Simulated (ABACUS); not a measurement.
# CoP (P4/mmm) in ABACUS: reference runs

Reference runs on CoP: the cell as given.

All numbers are computed with ABACUS 3.10.1; they aren't measurements. Logs are shortened: lines on timing, memory, paths and dates and some standing lists are left out, and cuts for length are marked.

### Step 1. The structure

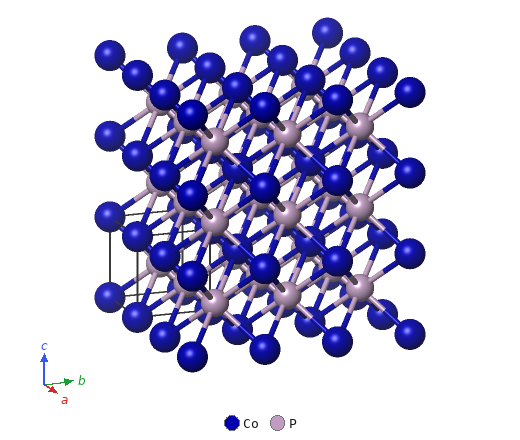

The structure, seen slightly off an axis (cobalt blue, phosphorus pink).

The cell was built by a generator and needn't be a form met in nature.

### Step 2. Single point, PBE, collinear spin, ferromagnetic start

Contents of INPUT:

```
INPUT_PARAMETERS
suffix              CoP
calculation         scf
basis_type          pw
pseudo_dir          ./
symmetry            1
dft_functional      pbe
ecutwfc             97
pseudo_rcut         7
nspin               2
nbands              16
ks_solver           dav
smearing_method     fd
smearing_sigma      0.00367493
scf_thr             1e-08
scf_nmax            100
mixing_type         broyden
mixing_beta         0.4
cal_force           1
cal_stress          1
out_chg             1
out_pot             2
out_elf             1
```

Contents of STRU:

```
ATOMIC_SPECIES
Co 58.9332 Co.upf
P 30.9738 P.upf

LATTICE_CONSTANT
1.8897261246

LATTICE_VECTORS
2.7391100000 0.0000000000 0.0000000000
0.0000000000 2.7391100000 0.0000000000
0.0000000000 0.0000000000 2.9604200000

ATOMIC_POSITIONS
Direct

Co
0.0
1
0.0000000000 0.0000000000 0.0000000000 1 1 1 mag 2

P
0.0
1
0.5000000000 0.5000000000 0.5000000000 1 1 1 mag 0
```

Contents of KPT:

```
K_POINTS
0
Gamma
10 10 9 0 0 0
```

Potentials or basis: PseudoDojo NC SR 0.4.1 PBE standard, plane waves.

Launch:

```
> OMP_NUM_THREADS=1 mpirun -np 4 abacus > log
```

running log:

```text
ABACUS v3.10.1

               Atomic-orbital Based Ab-initio Computation at UStc

 ------------------------------------------------------------------------------------

 READING GENERAL INFORMATION
                           global_out_dir = OUT.CoP/
                           global_in_card = INPUT
                               pseudo_dir = ./
                              orbital_dir =
                                    DSIZE = 4
                                    GSIZE = 1

 READING UNITCELL INFORMATION
                                    ntype = 2
                  lattice constant (Bohr) = 1.88973
              lattice constant (Angstrom) = 1

 READING ATOM TYPE 1
                               atom label = Co
                      L=0, number of zeta = 1
                      L=1, number of zeta = 1
                      L=2, number of zeta = 1
             number of atom for this type = 1
               magnetization of element 1 = 2

 READING ATOM TYPE 2
                               atom label = P
                      L=0, number of zeta = 1
                      L=1, number of zeta = 1
                      L=2, number of zeta = 1
             number of atom for this type = 1
               magnetization of element 2 = 0

                        TOTAL ATOM NUMBER = 2
DIRECT COORDINATES
    atom                   x                   y                   z     mag                  vx                  vy                  vz
taud_Co1            0.0000000000        0.0000000000        0.0000000000  2.0000        0.0000000000        0.0000000000        0.0000000000
taud_P1            0.5000000000        0.5000000000        0.5000000000  0.0000        0.0000000000        0.0000000000        0.0000000000

                          Volume (Bohr^3) = 149.889
                             Volume (A^3) = 22.2112

 Lattice vectors: (Cartesian coordinate: in unit of a_0)
             +2.73911                  +0                  +0
                   +0            +2.73911                  +0
                   +0                  +0            +2.96042
 Reciprocal vectors: (Cartesian coordinate: in unit of 2 pi/a_0)
            +0.365082                  -0                  +0
                   -0           +0.365082                  -0
                   +0                  -0            +0.33779
 The esolver type has been set to : ksdft_pw

                PAO radial cut off (Bohr) = 7

 Read in pseudopotential file is Co.upf
                     pseudopotential type = NC
          exchange-correlation functional = PBE
                 nonlocal core correction = 1
                        valence electrons = 17
                                     lmax = 2
                           number of zeta = 4
                     number of projectors = 6
                           L of projector = 0
                           L of projector = 0
                           L of projector = 1
                           L of projector = 1
                           L of projector = 2
                           L of projector = 2
                PAO radial cut off (Bohr) = 7

 Read in pseudopotential file is P.upf
                     pseudopotential type = NC
          exchange-correlation functional = PBE
                 nonlocal core correction = 1
                        valence electrons = 5
                                     lmax = 2
                           number of zeta = 2
                     number of projectors = 6
                           L of projector = 0
                           L of projector = 0
                           L of projector = 1
                           L of projector = 1
                           L of projector = 2
                           L of projector = 2
     initial pseudo atomic orbital number = 14
 The readin total magnetization is 2

 SETUP THE ELECTRONS NUMBER
            electron number of element Co = 17
      total electron number of element Co = 17
             electron number of element P = 5
       total electron number of element P = 5
            AUTOSET number of electrons:  = 22
                           occupied bands = 11
                                   NBANDS = 16
                                   NLOCAL = 18

%%%%%%%%%%%%%%%%%%%%%%%%%%%%%%%%%%%%%%%%%%%%%%%%%%%%%%%%%%%%%%%%%%%%%%%%%%%%%%%%%%%%%%%%%%%%%%%%%%%%%%%%%%
 Warning: the number of valence electrons in pseudopotential > 9 for Co: [Ar] 3d7 4s2
 Pseudopotentials with additional electrons can yield (more) accurate outcomes, but may be less efficient.
 If you're confident that your chosen pseudopotential is appropriate, you can safely ignore this warning.
%%%%%%%%%%%%%%%%%%%%%%%%%%%%%%%%%%%%%%%%%%%%%%%%%%%%%%%%%%%%%%%%%%%%%%%%%%%%%%%%%%%%%%%%%%%%%%%%%%%%%%%%%%

 SETUP THE PLANE WAVE BASIS
[... 74 lines left out ...]
                     BRAVAIS LATTICE NAME = 05. Tetrogonal P (simple)
                                    ibrav = 5
                       right hand lattice = 1
                        ROTATION MATRICES = 16
                               nkstot_ibz = 105
K-POINTS REDUCTION ACCORDING TO SYMMETRY
     IBZ    DIRECT_X    DIRECT_Y    DIRECT_Z  WEIGHT  ibz2bz
       1  0.00000000  0.00000000  0.00000000  0.0011       0
       2  0.10000000  0.00000000  0.00000000  0.0044       1
       3  0.20000000  0.00000000  0.00000000  0.0044       2
       4  0.30000000  0.00000000  0.00000000  0.0044       3
       5  0.40000000  0.00000000  0.00000000  0.0044       4
       6  0.50000000  0.00000000  0.00000000  0.0022       5
[... 22 lines left out ...]
      29  0.20000000  0.10000000  0.11111111  0.0178     112
      30  0.30000000  0.10000000  0.11111111  0.0178     113
[... 75 further k points ...]

                               nkstot now = 105
[... K-POINTS DIRECT COORDINATES: 105 rows ...]

           k-point number in this process = 105
       minimum distributed K point number = 105
[... stars of the k points ...]
                             nks(nspin=2) = 210
                          nkstot(nspin=2) = 210

[... K-POINTS CARTESIAN COORDINATES: 210 rows ...]

[... K-POINTS DIRECT COORDINATES: 210 rows ...]

 SETUP PLANE WAVES FOR WAVE FUNCTIONS
     energy cutoff for wavefunc (unit:Ry) = 97
              fft grid for wave functions = [ 36, 36, 36 ]
                    number of plane waves = 3195
                         number of sticks = 241

 PARALLEL PW FOR WAVE FUNCTIONS
     PROC   COLUMNS(POT)             PW
        1             60            798
        2             60            798
        3             60            798
        4             61            801
 --------------- sum -------------------
        4            241           3195

 SETUP NONLOCAL PSEUDOPOTENTIALS IN PLANE WAVE BASIS
 Co non-local projectors:
 projector 1 L=0
 projector 2 L=0
 projector 3 L=1
 projector 4 L=1
 projector 5 L=2
 projector 6 L=2
 P non-local projectors:
 projector 1 L=0
 projector 2 L=0
 projector 3 L=1
 projector 4 L=1
 projector 5 L=2
 projector 6 L=2
      TOTAL NUMBER OF NONLOCAL PROJECTORS = 36

 Init Non-Local PseudoPotential table :
 Init Non-Local-Pseudopotential done.

                                     npwx = 627

 Make real space PAO into reciprocal space.
       max mesh points in Pseudopotential = 701
     dq(describe PAO in reciprocal space) = 0.01
                                    max q = 1186

 number of pseudo atomic orbitals for Co is 4
WARNING: norm of atomic wavefunction # 3 of atomic type Co is 0.999987, renormalized
WARNING: norm of atomic wavefunction # 4 of atomic type Co is 0.997153, renormalized

 number of pseudo atomic orbitals for P is 2
WARNING: norm of atomic wavefunction # 1 of atomic type P is 0.999978, renormalized
WARNING: norm of atomic wavefunction # 2 of atomic type P is 0.998948, renormalized

 -------------------------------------------
 SELF-CONSISTENT
 -------------------------------------------
                                 init_chg = atomic

 PW ALGORITHM --------------- ION=   1  ELEC=   1--------------------------------
 Notice: Threshold on eigenvalues was too large.
 hsover_error=0.22 > DRHO=0.215557
 Origin diag ethr = 0.01
 New diag ethr = 0.000979803
          total magnetism (Bohr mag/cell) = 0.900509
       absolute magnetism (Bohr mag/cell) = 0.977254
                        nelec for spin up = 11.4503
                      nelec for spin down = 10.5497

 Density error is 0.213625957852
                          Error Threshold = 0.00097980338995
----------------------------------------------------------
     Energy           Rydberg                 eV
----------------------------------------------------------
 E_KohnSham     -319.8630882888      -4351.9605806041
 E_Harris       -313.2089745763      -4261.4267189746
 E_Fermi        1.2552405572         17.0784239393
----------------------------------------------------------
[... 151 lines left out ...]
 Density error is 4.10102034004e-09
                          Error Threshold = 6.55116168733e-11
----------------------------------------------------------
     Energy           Rydberg                 eV
----------------------------------------------------------
 E_KohnSham     -319.9334590923      -4352.9180245054
 E_KS(sigma->0) -319.9327835677      -4352.9088335216
 E_Harris       -319.9336835212      -4352.9210780170
 E_band         -16.0766751374       -218.7343867639
 E_one_elec     -163.3851503492      -2222.9690133361
 E_Hartree      97.0477794812        1320.4027791919
 E_xc           -60.3791815327       -821.5009094205
 E_Ewald        -193.2155556424      -2628.8324989731
 E_entropy(-TS) -0.0013510492        -0.0183819676
 E_descf        0.0000000000         0.0000000000
 E_exx          0.0000000000         0.0000000000
 E_Fermi        1.2829016425         17.4547723114
----------------------------------------------------------

 charge density convergence is achieved
 final etot is -4352.9180245 eV
 EFERMI = 17.454772311 eV
The vacuum level is 0.11734606876 eV

 STATE ENERGY(eV) AND OCCUPATIONS    NSPIN == 2
SPIN UP :
 1/105 kpoint (Cartesian) = 0.0000 0.0000 0.0000 (604 pws)
       1       -77.9215     0.00111111
       2       -41.2522     0.00111111
       3       -41.2522     0.00111111
       4       -41.1314     0.00111111
       5        1.66368     0.00111111
       6        13.6217     0.00111111
[... 8 lines left out ...]
      15        24.5819    1.38233e-65
      16        26.1960    1.31885e-79
[... 76 lines left out ...]
       3       -41.2467     0.00222222
       4       -41.1253     0.00222222
       5        5.03670     0.00222222
       6        8.09105     0.00222222
[... 8 lines left out ...]
      15        24.9150    3.53399e-68
      16        26.8347    7.48476e-85

[... levels at 204 further k points ...]

------------------------------------------------------------------------------------------
 TOTAL-FORCE (eV/Angstrom)
------------------------------------------------------------------------------------------
                       Co1         0.0000000000         0.0000000000         0.0000000000
                        P1         0.0000000000         0.0000000000         0.0000000000
------------------------------------------------------------------------------------------

----------------------------------------------------------------
 TOTAL-STRESS (KBAR)
----------------------------------------------------------------
         2.8859488403         0.0000000000         0.0000000000
         0.0000000000         2.8859488403         0.0000000000
         0.0000000000         0.0000000000         2.8180831829
----------------------------------------------------------------
 TOTAL-PRESSURE: 2.863327 KBAR

 --------------------------------------------
 !FINAL_ETOT_IS -4352.9180245054394618 eV
 --------------------------------------------
```

It took 46 s on 4 MPI ranks of Intel Xeon Platinum 8488C (Sapphire Rapids), shared host; peak memory 0.36 GiB.

What came out:

* Free energy: -4352.9180 eV
* Pressure: 0.3 GPa
* Band gap on the k mesh: none (metal or under the smearing width)
* Net moment: 0.45 μB per cell
* Absolute moment: 0.51 μB per cell

Levels at points of the mesh, in eV from the Fermi level:
Spin up:
```tsv
k point	band 8	band 9	band 10	band 11	band 12	band 13
(0.00, 0.00, 0.00)	-1.52	-1.52	-1.27	-0.87	1.32	1.32
(0.50, 0.00, 0.00)	-2.99	-2.68	-1.34	-0.53	4.23	5.24
(0.50, 0.50, 0.00)	-3.68	-2.49	-2.49	-0.83	-0.17	2.21
```
Spin down:
| k point | band 7 | band 8 | band 9 | band 10 | band 11 | band 12 | band 13 |
| --- | --- | --- | --- | --- | --- | --- | --- |
| (0.00, 0.00, 0.00) | -3.25 | -1.13 | -1.13 | -0.94 | -0.90 | 1.32 | 1.32 |
| (0.50, 0.00, 0.00) | -3.36 | -2.48 | -2.43 | -0.93 | 0.19 | 4.37 | 5.34 |
| (0.50, 0.50, 0.00) | -6.19 | -3.44 | -2.15 | -2.15 | 0.02 | 0.12 | 2.52 |

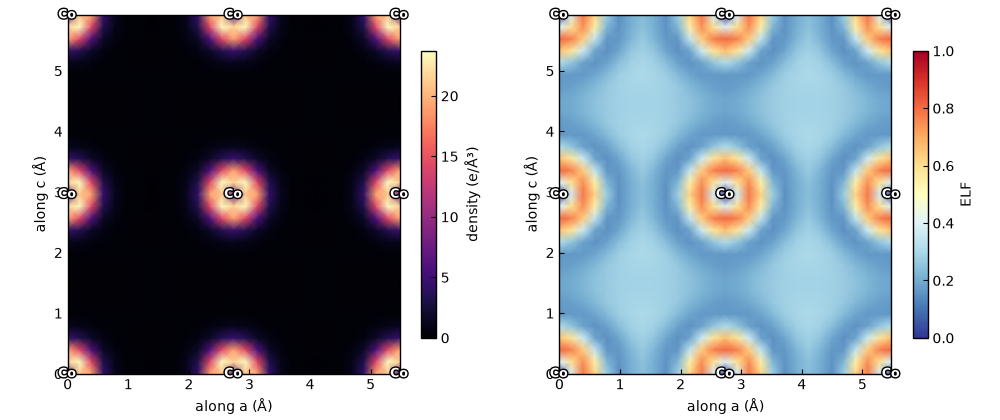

Density (left) and ELF (right) in the ac plane at y = 0.000 (fractional), which holds Co. Only atoms in the plane are labelled. Both are smooth pseudo-fields of the valence electrons: close to the nuclei they are not physical.

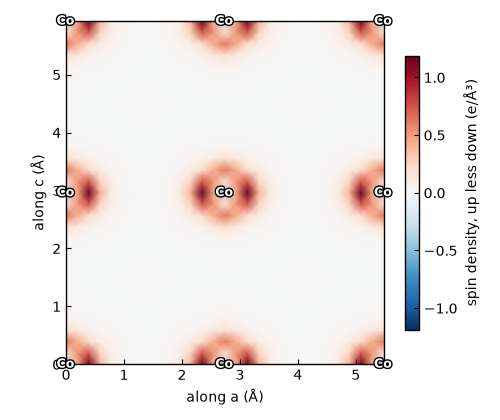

Spin density in the ac plane at y = 0.000 (fractional), which holds Co.

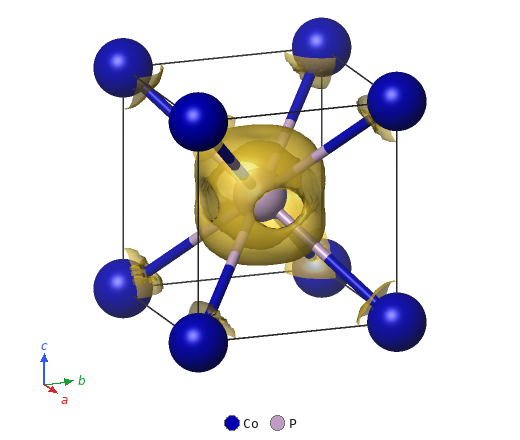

Surface of ELF = 0.72, just under the lower of the main maxima, in one cell; it is cut at the cell's faces.

The highest ELF values outside the cores: 0.78 in the shell around P, 0.7 Å from P.

Caveat: a cell with one magnetic atom can't hold antiferromagnetic order, which such compounds often take.
